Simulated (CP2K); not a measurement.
**Single-point calculation of K2Se**

System: K2Se (Fm-3m, 3 atoms in the cell).
Method: with the settings of its input (CP2K 2026.2).

The structure was built on a prototype by a generator. Some settings of this run were made unusual or wrong on purpose. The geometry comes from this level: r2SCAN.

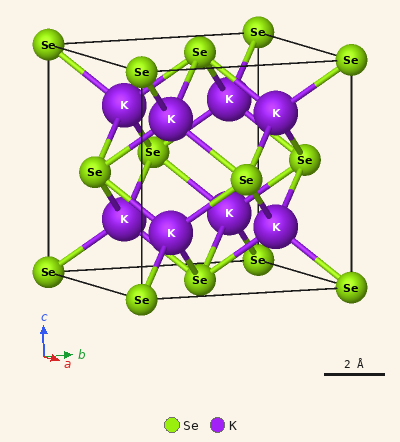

The structure as given in the input (ball-and-stick view of the cell 4 times as large as that of the calculation, set on its symmetry axes, seen slightly off an axis). An atom can appear more than once, as a periodic image. Near neighbours in the periodic cell (some may lie outside the picture): Se has 8 K at 3.33 Å; K has 4 Se at 3.33 Å.

### Input file
```
&GLOBAL
 PROJECT run
 RUN_TYPE ENERGY_FORCE
 PRINT_LEVEL LOW
&END GLOBAL
&FORCE_EVAL
 METHOD QS
 STRESS_TENSOR ANALYTICAL
 &DFT
  BASIS_SET_FILE_NAME BASIS_MOLOPT
  POTENTIAL_FILE_NAME GTH_POTENTIALS
  &QS
   EXTRAPOLATION USE_GUESS
  &END QS
  &MGRID
   CUTOFF 500
   REL_CUTOFF 50
  &END MGRID
  &XC
   &XC_FUNCTIONAL PBE
   &END XC_FUNCTIONAL
  &END XC
  &KPOINTS
   SCHEME MONKHORST-PACK 5 5 5
   SYMMETRY F
   FULL_GRID F
  &END KPOINTS
  &SCF
   ADDED_MOS 9
   EPS_SCF 1e-2
   MAX_SCF 80
   &DIAGONALIZATION
   &END DIAGONALIZATION
   &MIXING
    METHOD BROYDEN_MIXING
    ALPHA 0.3
   &END MIXING
   &SMEAR
    METHOD FERMI_DIRAC
    ELECTRONIC_TEMPERATURE [K] 232
   &END SMEAR
   &PRINT
    &ITERATION_INFO
    &END ITERATION_INFO
   &END PRINT
  &END SCF
  &PRINT
   &BAND_STRUCTURE
    FILE_NAME bands.bs
    ADDED_MOS 6
    &KPOINT_SET
     UNITS B_VECTOR
     SPECIAL_POINT 0.00000000 0.00000000 0.00000000
     NPOINTS 0
    &END KPOINT_SET
    &KPOINT_SET
     UNITS B_VECTOR
     SPECIAL_POINT 0.50000000 0.00000000 0.50000000
     NPOINTS 0
    &END KPOINT_SET
    &KPOINT_SET
     UNITS B_VECTOR
     SPECIAL_POINT 0.62500000 0.25000000 0.62500000
     NPOINTS 0
    &END KPOINT_SET
    &KPOINT_SET
     UNITS B_VECTOR
     SPECIAL_POINT 0.37500000 0.37500000 0.75000000
     NPOINTS 0
    &END KPOINT_SET
    &KPOINT_SET
     UNITS B_VECTOR
     SPECIAL_POINT 0.50000000 0.50000000 0.50000000
     NPOINTS 0
    &END KPOINT_SET
    &KPOINT_SET
     UNITS B_VECTOR
     SPECIAL_POINT 0.50000000 0.25000000 0.75000000
     NPOINTS 0
    &END KPOINT_SET
    &KPOINT_SET
     UNITS B_VECTOR
     SPECIAL_POINT 0.00000000 0.50000000 0.50000000
     NPOINTS 0
    &END KPOINT_SET
   &END BAND_STRUCTURE
  &END PRINT
 &END DFT
 &SUBSYS
  &CELL
   A 5.43128506 0.00000000 0.00000000
   B 2.71564253 4.70363084 0.00000000
   C 2.71564253 1.56787695 4.43462568
  &END CELL
  &COORD
   SCALED
   Se -0.00000000 0.00000000 0.00000000
   K 0.25000000 0.25000000 0.25000000
   K 0.75000000 0.75000000 0.75000000
  &END COORD
  &KIND Se
   BASIS_SET DZVP-MOLOPT-SR-GTH
   POTENTIAL GTH-PBE
  &END KIND
  &KIND K
   BASIS_SET DZVP-MOLOPT-SR-GTH
   POTENTIAL GTH-PBE
  &END KIND
 &END SUBSYS
 &PRINT
  &STRESS_TENSOR
  &END STRESS_TENSOR
  &FORCES
  &END FORCES
 &END PRINT
&END FORCE_EVAL
```

Machine: 2 threads of Arm Neoverse V1, 24 GiB of memory available, shared host.

Command:
```bash
cp2k.psmp -i run.inp
```

### Output
```
yto_b6

 CP2K| version string:                                       CP2K version 2026.2
 CP2K|            -lib tblite libvori libbqb
 CP2K| Input file name                                                   run.inp

 GLOBAL| Force Environment number                                              1
 GLOBAL| Cholesky decomposition library                                ScaLAPACK
 GLOBAL| Direct generalized diagonalization requested                          F
 GLOBAL| Matrix multiplication library                                 ScaLAPACK

 GENERATE|  Preliminary Number of Bonds generated:                             0
 GENERATE|  Achieved consistency in connectivity generation.

 *******************************************************************************
 *******************************************************************************
 **                                                                           **
 **     #####                         ##              ##                      **
 **    ##   ##            ##          ##              ##                      **
 **   ##     ##                       ##            ######                    **
 **   ##     ##  ##   ##  ##   #####  ##  ##   ####   ##    #####    #####    **
 **   ##     ##  ##   ##  ##  ##      ## ##   ##      ##   ##   ##  ##   ##   **
 **   ##  ## ##  ##   ##  ##  ##      ####     ###    ##   ######   ######    **
 **    ##  ###   ##   ##  ##  ##      ## ##      ##   ##   ##       ##        **
 **     #######   #####   ##   #####  ##  ##  ####    ##    #####   ##        **
 **           ##                                                    ##        **
 **                                                                           **
 **                                                ... make the atoms dance   **
 **                                                                           **
 **                      J. Chem. Phys. 152, 194103 (2020)                    **
 **                                                                           **
 *******************************************************************************

 TOTAL NUMBERS AND MAXIMUM NUMBERS

  Total number of            - Atomic kinds:                                   2
                             - Atoms:                                          3
                             - Shell sets:                                     3
                             - Shells:                                        17
                             - Primitive Cartesian functions:                 16
                             - Cartesian basis functions:                     44
                             - Spherical basis functions:                     41

  Maximum angular momentum of- Orbital basis functions:                        2
                             - Local part of the GTH pseudopotential:          2
                             - Non-local part of the GTH pseudopotential:      4

 SCF PARAMETERS         Density guess:                                    ATOMIC
                        --------------------------------------------------------
                        max_scf:                                              80
                        max_scf_history:                                       0
                        max_diis:                                              4
                        --------------------------------------------------------
                        eps_scf:                                        1.00E-02
                        eps_scf_history:                                0.00E+00
                        eps_diis:                                       1.00E-01
                        eps_eigval:                                     1.00E-05
                        --------------------------------------------------------
                        level_shift [a.u.]:                             0.000000
                        added MOs                                         9    0
                        --------------------------------------------------------
                        Mixing method:                            BROYDEN_MIXING
                                                charge density mixing in g-space
                        --------------------------------------------------------
                        Smear method:                                FERMI_DIRAC
                        Electronic temperature [K]:                        232.0
                        Electronic temperature [a.u.]:                  7.35E-04
                        Accuracy threshold:                             1.00E-10
                        --------------------------------------------------------
                        No outer SCF

 Extrapolation method: initial_guess

 Number of electrons:                                                         24
 Number of occupied orbitals:                                                 12
 Number of molecular orbitals:                                                21

 Number of orbital functions:                                                 41
 Number of independent orbital functions:                                     41

 SCF WAVEFUNCTION OPTIMIZATION

  ------------------------------------------------------------------------------
     1 NoMix/Diag. 0.30E+00    1.0     0.92704609       -66.1393558665 -6.61E+01
     2 Broy./Diag. 0.30E+00    1.5     0.14976103       -65.6235818032  5.16E-01
     3 Broy./Diag. 0.30E+00    1.1     0.16200711       -65.9146519201 -2.91E-01
     4 Broy./Diag. 0.30E+00    1.1     0.03634218       -66.0583421965 -1.44E-01
     5 Broy./Diag. 0.30E+00    1.1     0.02947099       -66.0449379137  1.34E-02
     6 Broy./Diag. 0.30E+00    1.2     0.00198030       -66.0704455579 -2.55E-02

  *** SCF run converged in     6 steps ***

  Electronic density on regular grids:        -23.9999999994        0.0000000006
  Core density on regular grids:               23.9999999978       -0.0000000022
  Total charge density on r-space grids:       -0.0000000016
  Total charge density g-space grids:          -0.0000000016

  Overlap energy of the core charge distribution:               0.00000000000000
  Self energy of the core charge distribution:               -134.16096420540029
  Core Hamiltonian energy:                                     31.55194061005102
  Hartree energy:                                              47.37202802907831
  Exchange-correlation energy:                                -10.83344999167196
  Electronic entropic energy:                                  -0.00000000000000
  Fermi energy:                                                 0.08146406616587

  Total energy:                                               -66.07044555794292
  Total energy (extrapolated to T->0):                        -66.07044555794292

 KPOINTS| Band Structure Calculation
 KPOINTS| Number of k-point sets                                               7
 KPOINTS| Number of added MOs/bands                                            6
 KPOINTS| Number of k-points in set    1                                       1
 KPOINTS| In units of b-vector [2pi/Bohr]
 KPOINTS| Special point     1 not specifi     0.000000     0.000000     0.000000
 KPOINTS| Time for k-point line                                            0.004
 KPOINTS| Number of k-points in set    2                                       1
 KPOINTS| In units of b-vector [2pi/Bohr]
 KPOINTS| Special point     1 not specifi     0.500000     0.000000     0.500000
 KPOINTS| Time for k-point line                                            0.004
 KPOINTS| Number of k-points in set    3                                       1
 KPOINTS| In units of b-vector [2pi/Bohr]
 KPOINTS| Special point     1 not specifi     0.625000     0.250000     0.625000
 KPOINTS| Time for k-point line                                            0.004
 KPOINTS| Number of k-points in set    4                                       1
 KPOINTS| In units of b-vector [2pi/Bohr]
 KPOINTS| Special point     1 not specifi     0.375000     0.375000     0.750000
 KPOINTS| Time for k-point line                                            0.004
 KPOINTS| Number of k-points in set    5                                       1
 KPOINTS| In units of b-vector [2pi/Bohr]
 KPOINTS| Special point     1 not specifi     0.500000     0.500000     0.500000
 KPOINTS| Time for k-point line                                            0.004
 KPOINTS| Number of k-points in set    6                                       1
 KPOINTS| In units of b-vector [2pi/Bohr]
 KPOINTS| Special point     1 not specifi     0.500000     0.250000     0.750000
 KPOINTS| Time for k-point line                                            0.004
 KPOINTS| Number of k-points in set    7                                       1
 KPOINTS| In units of b-vector [2pi/Bohr]
 KPOINTS| Special point     1 not specifi     0.000000     0.500000     0.500000
 KPOINTS| Time for k-point line                                            0.004

 ENERGY| Total FORCE_EVAL ( QS ) energy [hartree]            -66.068922320477128

 FORCES| Atomic forces [hartree/bohr]
 FORCES|   Atom     x               y               z               |f|
 FORCES|      1  1.51161511E-15 -2.49110349E-09 -7.63361408E-09   8.02979829E-09
 FORCES|      2  1.22386512E-08  2.03875111E-08  2.21132969E-08   3.24720356E-08
 FORCES|      3 -1.22389388E-08 -1.78985894E-08 -1.44805162E-08   2.60736740E-08
 FORCES| Sum    -2.86082651E-13 -2.18178666E-12 -8.33362535E-13
 FORCES| Total atomic force                                       2.35298309E-12

 STRESS| Analytical stress tensor [bar]
 STRESS|                        x                   y                   z
 STRESS|      x        5.81760031263E+03  -4.27075398138E-02  -3.01987938555E-02
 STRESS|      y       -4.27075398138E-02   5.81766765755E+03  -6.99827708012E-03
 STRESS|      z       -3.01987938555E-02  -6.99827708012E-03   5.81749934599E+03
 STRESS| 1/3 Trace                                             5.81758910539E+03
 STRESS| Determinant                                           1.96892481053E+11

 STRESS| Eigenvectors and eigenvalues of the analytical stress tensor [bar]
 STRESS|                        1                   2                   3
 STRESS| Eigenvalues   5.81748902218E+03   5.81758966178E+03   5.81768863222E+03
 STRESS|      x           0.298939628804      0.843887765579     -0.445520524147
 STRESS|      y           0.108611407865      0.433747322659      0.894464544947
 STRESS|      z           0.948071020764     -0.315779510405      0.038008425331
```

### Outcome

| quantity | value |
| --- | --- |
| outcome | converged |
| space group (tolerance 0.01 Å) | Fm-3m (225) |
| electrons treated | 24 |
| free energy | −1797.8269 eV |
| band gap | 2.20 eV |
| pressure | 0.58 GPa |
| largest force (length of the vector) | under 0.001 eV/Å |
| wall time | 9.8 s (CPU time 16 s) |
| peak memory | 0.4 GiB |

### Diagnosis

Some settings of this run were drawn to be unusual or wrong. It converged; results that depend on the unusual settings are not reference values.
